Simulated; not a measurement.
## Run report: TiPt, single-point calculation (part 2 of 2)

The same run, continued: TiPt (slab, 6 atoms in the cell); DFT, PBE, all-electron LAPW, scalar-relativistic, no spin polarisation; 10×7×1 k-mesh, Fermi–Dirac smearing of 0.08 eV.

Geometry of the input (Å; fractional positions):
```
3.1801  0.0000  0.0000
0.0000  4.4973  0.0000
0.0000  0.0000  20.4973
Ti 0.7500  0.2500  0.3903
Pt 0.2500  0.7500  0.3903
Ti 0.7500  0.7500  0.5000
Pt 0.2500  0.2500  0.5000
Ti 0.7500  0.2500  0.6097
Pt 0.2500  0.7500  0.6097
```

**Output, continued**
```
  k-point 2: bands = ["-299.5098", "-299.5077", "-299.5060", "-299.5033", "-299.4862", "-299.1792", "-299.1792", "-299.1643", "-299.1643", "-299.1455", "-299.1455", "-299.1189", "-299.1189", "-299.1139", "-299.1139", "-94.6904", "-94.3108", "-94.3108", "-63.2474", "-63.2422", "-63.2406", "-63.2394", "-63.2296", "-63.2292", "-63.2220", "-62.9120", "-62.9120", "-62.9093", "-62.9093", "-62.8859", "-62.8859", "-62.8716", "-62.8716", "-62.8639", "-62.8639", "-62.8405", "-62.8405", "-62.8396", "-62.8396", "-53.5452", "-53.5451", "-53.5080", "-48.9129", "-48.9045", "-48.8530", "-48.5898", "-48.5895", "-48.5201", "-48.5201", "-48.4135", "-48.4114", "-29.8836", "-29.8662", "-29.8112", "-29.8011", "-29.7228", "-29.6982", "-29.6900", "-29.6112", "-29.6096", "-3.0211", "-1.5995", "-1.3400", "-0.7264", "-0.6976", "-0.5579", "-0.0592", "0.3608", "0.6407", "0.6464", "1.0505", "1.1454", "1.2155", "1.3619", "1.5789", "1.8068", "1.8949", "2.4437", "2.9083", "3.4067", "3.9203", "4.1178", "4.3672", "4.4425", "4.6950", "4.7699", "4.9301", "5.0786", "5.3560", "5.5097", "5.7267", "5.7712", "5.9085", "6.0647", "6.0669", "7.1209", "7.9011", "8.7997"]
  k-point 23: bands = ["-299.5098", "-299.5077", "-299.5060", "-299.5033", "-299.4862", "-299.1792", "-299.1792", "-299.1643", "-299.1643", "-299.1455", "-299.1455", "-299.1189", "-299.1189", "-299.1139", "-299.1139", "-94.6891", "-94.3095", "-94.3095", "-63.2474", "-63.2422", "-63.2406", "-63.2394", "-63.2295", "-63.2290", "-63.2223", "-62.9119", "-62.9119", "-62.9095", "-62.9095", "-62.8859", "-62.8859", "-62.8716", "-62.8716", "-62.8639", "-62.8639", "-62.8407", "-62.8407", "-62.8395", "-62.8395", "-53.5305", "-53.5298", "-53.4935", "-48.9110", "-48.9044", "-48.9021", "-48.5880", "-48.5867", "-48.5719", "-48.5707", "-48.4091", "-48.4087", "-29.8674", "-29.8510", "-29.8425", "-29.8004", "-29.7742", "-29.7535", "-29.7498", "-29.7091", "-29.6731", "-1.2005", "-1.1920", "-1.0861", "-1.0173", "-0.4747", "-0.0948", "0.0953", "0.0992", "0.3237", "0.4169", "0.4711", "0.7568", "0.9838", "2.1584", "2.4479", "2.9764", "3.1797", "3.4580", "3.4737", "3.7727", "4.3592", "4.6769", "4.8921", "4.9010", "4.9263", "5.1733", "5.3175", "5.6915", "5.7159", "6.1066", "6.1518", "6.1787", "6.4286", "6.7568", "7.4019", "7.6544", "8.9267", "9.0092"]
--- Löwdin populations: 6 sites ---
  site symbol       q [e]
     0     Ti     21.6276
     1     Pt     78.1205
     2     Ti     21.6735
     3     Pt     77.9746
     4     Ti     21.6276
     5     Pt     78.1205
  spilling = 0.002852 (of n_electrons = 300.000000)
```

**File dos.tsv**
```
# E-E_F[eV]	g_bin_mean(E)[states/eV]	N(E)
# format = dft-dos/2
# fermi_ev = 4.203869
# fermi_mp_grid = 10 7 1
# fermi_mp_shift = 0 0 0
# tetrahedron_fermi_ev = 4.219975
# g_bin_mean(E): the states in a bin one row spacing wide, centred on E, divided by that spacing. States that the method places at a single energy (under output.dos.method: tetrahedron, those of a tetrahedron whose four corners have one energy) are counted whole in the row whose bin holds that energy (on the edge of two bins, in the lower row). The sum of g_bin_mean over a run of rows, times the row spacing, is the number of states from half a spacing under the first of them to half a spacing over the last (a plain sum, not the trapezoid rule).
-14.000000	0.000000e0	1.200000e2
-13.800000	0.000000e0	1.200000e2
-13.600000	0.000000e0	1.200000e2
-13.400000	0.000000e0	1.200000e2
-13.200000	0.000000e0	1.200000e2
-13.000000	0.000000e0	1.200000e2
-12.800000	0.000000e0	1.200000e2
-12.600000	0.000000e0	1.200000e2
-12.400000	0.000000e0	1.200000e2
-12.200000	0.000000e0	1.200000e2
-12.000000	0.000000e0	1.200000e2
-11.800000	0.000000e0	1.200000e2
-11.600000	0.000000e0	1.200000e2
-11.400000	0.000000e0	1.200000e2
-11.200000	0.000000e0	1.200000e2
-11.000000	0.000000e0	1.200000e2
-10.800000	0.000000e0	1.200000e2
-10.600000	0.000000e0	1.200000e2
-10.400000	0.000000e0	1.200000e2
-10.200000	0.000000e0	1.200000e2
-10.000000	0.000000e0	1.200000e2
-9.800000	0.000000e0	1.200000e2
-9.600000	0.000000e0	1.200000e2
-9.400000	0.000000e0	1.200000e2
-9.200000	0.000000e0	1.200000e2
-9.000000	0.000000e0	1.200000e2
-8.800000	0.000000e0	1.200000e2
-8.600000	0.000000e0	1.200000e2
-8.400000	0.000000e0	1.200000e2
-8.200000	0.000000e0	1.200000e2
-8.000000	4.703810e-3	1.200000e2
-7.800000	4.049983e-1	1.200259e2
-7.600000	5.043934e-1	1.201362e2
-7.400000	5.283218e-1	1.202332e2
-7.200000	5.960479e-1	1.203485e2
-7.000000	5.954850e-1	1.204660e2
-6.800000	6.430523e-1	1.205899e2
-6.600000	7.669371e-1	1.207233e2
-6.400000	9.340777e-1	1.209134e2
-6.200000	1.097140e0	1.210853e2
-6.000000	1.482688e0	1.213645e2
-5.800000	2.041637e0	1.216685e2
-5.600000	3.920051e0	1.222654e2
-5.400000	4.058555e0	1.231790e2
-5.200000	7.306818e0	1.242103e2
-5.000000	7.767214e0	1.257354e2
-4.800000	9.110042e0	1.274969e2
-4.600000	7.063864e0	1.290849e2
-4.400000	9.111269e0	1.307142e2
-4.200000	6.202949e0	1.322187e2
-4.000000	1.065466e1	1.339789e2
-3.800000	1.231294e1	1.361623e2
-3.600000	1.546179e1	1.390310e2
-3.400000	1.360355e1	1.418333e2
-3.200000	1.203161e1	1.445284e2
-3.000000	1.076339e1	1.466862e2
-2.800000	6.980804e0	1.485997e2
-2.600000	5.808418e0	1.497819e2
-2.400000	4.808631e0	1.508284e2
-2.200000	6.643852e0	1.518560e2
-2.000000	4.608197e0	1.532044e2
-1.800000	6.205192e0	1.539904e2
-1.600000	3.772847e0	1.552949e2
-1.400000	2.227360e0	1.557962e2
-1.200000	2.056235e0	1.561956e2
-1.000000	2.970792e0	1.566995e2
-0.800000	4.018534e0	1.573967e2
-0.600000	4.971240e0	1.582802e2
-0.400000	5.455965e0	1.593554e2
-0.200000	6.009905e0	1.604990e2
0.000000	8.430308e0	1.618803e2
0.200000	1.412789e1	1.639955e2
0.400000	1.505884e1	1.671616e2
0.600000	1.432599e1	1.699930e2
0.800000	1.087938e1	1.726897e2
1.000000	9.282426e0	1.747327e2
1.200000	1.170656e1	1.764608e2
1.400000	9.815102e0	1.789338e2
1.600000	8.783402e0	1.807129e2
1.800000	1.498287e1	1.832831e2
2.000000	4.794513e0	1.852893e2
2.200000	2.441582e0	1.857608e2
2.400000	3.054947e0	1.863633e2
2.600000	2.467464e0	1.868669e2
2.800000	3.090287e0	1.874581e2
3.000000	2.634080e0	1.879955e2
3.200000	3.504770e0	1.886664e2
3.400000	2.842484e0	1.892124e2
3.600000	2.570904e0	1.898139e2
3.800000	3.479069e0	1.904185e2
4.000000	2.674379e0	1.910308e2
4.200000	2.430019e0	1.915356e2
4.400000	1.892961e0	1.919698e2
4.600000	2.803187e0	1.923734e2
4.800000	3.041995e0	1.930371e2
5.000000	2.831813e0	1.936047e2
5.200000	3.143820e0	1.941954e2
5.400000	3.530122e0	1.948976e2
5.600000	1.811913e0	1.954332e2
5.800000	1.069318e0	1.957062e2
6.000000	5.877123e-1	1.958744e2
6.200000	2.244656e-1	1.959422e2
6.400000	1.792666e-1	1.959898e2
6.600000	0.000000e0	1.960000e2
6.800000	0.000000e0	1.960000e2
7.000000	0.000000e0	1.960000e2
7.200000	0.000000e0	1.960000e2
7.400000	0.000000e0	1.960000e2
7.600000	0.000000e0	1.960000e2
7.800000	0.000000e0	1.960000e2
8.000000	0.000000e0	1.960000e2
```

**File populations.tsv**
```
# site	symbol	l	j	q
# orbitals = lowdin
# n_electrons = 300.000000
# spilling = 0.002852
# projection_atom_Ti: 1s2 2s2 2p6 3s2 3p6 3d2 4s2
# projection_atom_Pt: 1s2 2s2 2p6 3s2 3p6 3d10 4s2 4p6 4d10 4f14 5s2 5p6 5d9 6s1
0	Ti	0_1S	-	1.999991
0	Ti	0_2S	-	1.999457
0	Ti	0_3S	-	1.984237
0	Ti	0_4S	-	0.878235
0	Ti	1_2P	-	5.999993
0	Ti	1_3P	-	5.996063
0	Ti	2_3D	-	2.769606
1	Pt	0_1S	-	2.000000
1	Pt	0_2S	-	1.999988
1	Pt	0_3S	-	1.999851
1	Pt	0_4S	-	1.998545
1	Pt	0_5S	-	1.980431
1	Pt	0_6S	-	1.175991
1	Pt	1_2P	-	6.000000
1	Pt	1_3P	-	5.999999
1	Pt	1_4P	-	5.999933
1	Pt	1_5P	-	5.993184
1	Pt	2_3D	-	10.000000
1	Pt	2_4D	-	9.999987
1	Pt	2_5D	-	8.972626
1	Pt	3_4F	-	13.999979
2	Ti	0_1S	-	1.999986
2	Ti	0_2S	-	1.999201
2	Ti	0_3S	-	1.977034
2	Ti	0_4S	-	0.855488
2	Ti	1_2P	-	5.999995
2	Ti	1_3P	-	5.997475
2	Ti	2_3D	-	2.844350
3	Pt	0_1S	-	2.000000
3	Pt	0_2S	-	1.999985
3	Pt	0_3S	-	1.999806
3	Pt	0_4S	-	1.998109
3	Pt	0_5S	-	1.974607
3	Pt	0_6S	-	1.101978
3	Pt	1_2P	-	6.000000
3	Pt	1_3P	-	5.999999
3	Pt	1_4P	-	5.999930
3	Pt	1_5P	-	5.992969
3	Pt	2_3D	-	10.000000
3	Pt	2_4D	-	9.999984
3	Pt	2_5D	-	8.907257
3	Pt	3_4F	-	13.999975
4	Ti	0_1S	-	1.999991
4	Ti	0_2S	-	1.999457
4	Ti	0_3S	-	1.984237
4	Ti	0_4S	-	0.878235
4	Ti	1_2P	-	5.999993
4	Ti	1_3P	-	5.996063
4	Ti	2_3D	-	2.769606
5	Pt	0_1S	-	2.000000
5	Pt	0_2S	-	1.999988
5	Pt	0_3S	-	1.999851
5	Pt	0_4S	-	1.998545
5	Pt	0_5S	-	1.980431
5	Pt	0_6S	-	1.175991
5	Pt	1_2P	-	6.000000
5	Pt	1_3P	-	5.999999
5	Pt	1_4P	-	5.999933
5	Pt	1_5P	-	5.993184
5	Pt	2_3D	-	10.000000
5	Pt	2_4D	-	9.999987
5	Pt	2_5D	-	8.972626
5	Pt	3_4F	-	13.999979
```

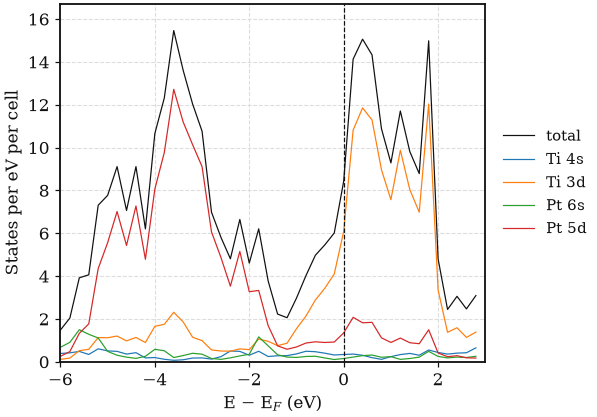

**Figure 1.** Density of states (projected on atomic shells), with energies from the Fermi level. There are states at the Fermi level: a metal at this level of theory.

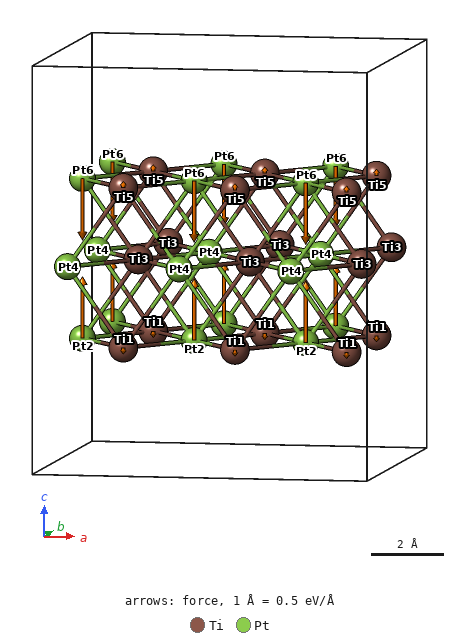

**Figure 2.** Forces on the atoms as orange arrows (ball-and-stick view of the 3 × 2 repeat of the cell, with the vacuum cut short, seen slightly off an axis; atoms are numbered from 1 in the order of the input). The largest act on Pt2, Pt6 (0.88 eV/Å). The geometry is not a stationary point of this energy.

**Summary**

```json
{"quantity": "outcome", "value": "converged"}
{"quantity": "electrons in bands (core shells apart)", "value": "162"}
{"quantity": "free energy", "value": "−1572574.1149 eV"}
{"quantity": "Fermi energy", "value": "4.204 eV"}
{"quantity": "electronic character", "value": "metal"}
{"quantity": "largest force (length of the vector)", "value": "0.877 eV/Å"}
{"quantity": "hardware", "value": "2 threads of Intel Xeon (Granite Rapids), 64 GiB of memory available, shared host"}
{"quantity": "wall time", "value": "90 s (CPU time 3 min)"}
{"quantity": "peak memory", "value": "1.3 GiB"}
```

**Remarks**

Spin–orbit coupling is left out, which matters for Pt.
